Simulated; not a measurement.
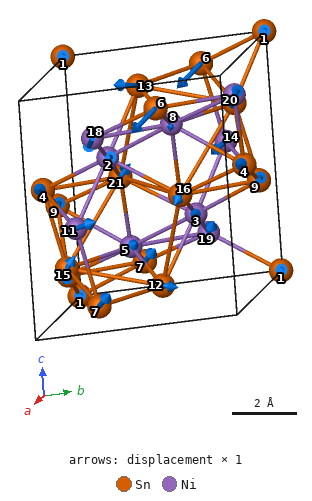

A relaxation of a crystal of Ni$_{3}$Sn$_{4}$ (a generated structure, set up in P1) (coarse preliminary run). The starting structure is drawn; blue arrows show the displacements (the part carried along by the change of the cell is left out), at their true length.

The picture is a ball-and-stick view of the cell of the calculation, seen slightly off an axis.

Case: Ni and Sn exchanged on 5 pairs of sites drawn at random in a supercell of the crystal.

These are results of an electronic-structure code, DFT PBEsol, scalar-relativistic, plane waves, PAW, not measurements. Settings: plane-wave cutoff 420 eV; k-point mesh 2 × 2 × 2; occupations gaussian; smearing width 0.1 eV; mesh shifted by (0.5, 0.5, 0.5); no spin polarisation; cell and atoms relaxed; force threshold 0.04 eV/Å; at most 50 steps.

Question: Describe the change and its energy.

Answer: The atom that moves furthest relative to the cell is a Sn atom (1.24 Å along [1 −3 −2]). By element the largest moves are Sn 1.24 Å, Ni 1.10 Å. The drawn cell changes as follows: a 6.571 → 7.083 Å (+7.8 %), b 7.145 → 6.864 Å (−3.9 %), c 8.562 → 9.110 Å (+6.4 %), α 74.7° → 69.7°, β 73.4° → 71.5°, γ 77.1° → 77.6°; the volume changes by +6.6 %. Near-neighbour distances that change, for instance: Sn–Sn 2.608 → 4.592 Å, Ni–Sn 2.656 → 4.510 Å, Ni–Ni 4.502 → 2.712 Å, Ni–Sn 2.638 → 4.424 Å. New bonds form, among them: Ni–Ni (3.46 → 2.48 Å), Ni–Ni (3.48 → 2.46 Å), Ni–Sn (3.25 → 2.47 Å), Ni–Sn (3.28 → 2.52 Å). Bonds break, among them: Ni–Sn (2.64 → 4.42 Å), Ni–Sn (2.66 → 4.51 Å), Sn–Sn (2.61 → 4.59 Å), Sn–Sn (2.62 → 3.74 Å). Among the angles between lasting bonds that change: Sn–Sn–Ni 59.2° → 111.8°, Sn–Sn–Sn 157.5° → 107.6°, Ni–Sn–Sn 167.2° → 119.0°. The space group stays P1 (No. 1). After 14 accepted moves (15 points after the start) the energy has fallen by 777 meV per atom. The largest force component goes from 6.4 to 0.029 eV/Å. Pressure: 18.14 GPa at the start and 0.06 GPa at the end. At 1 point the geometry stayed and the basis and grid were re-selected for the new cell (energy shift of 1.3 meV per atom at most each time). The run took 5.3 min on 4 threads of Arm Neoverse V1, with other jobs on the host, peak memory 1.7 GiB.

Limits of the set-up: an element that often carries a moment was run without spin polarisation.
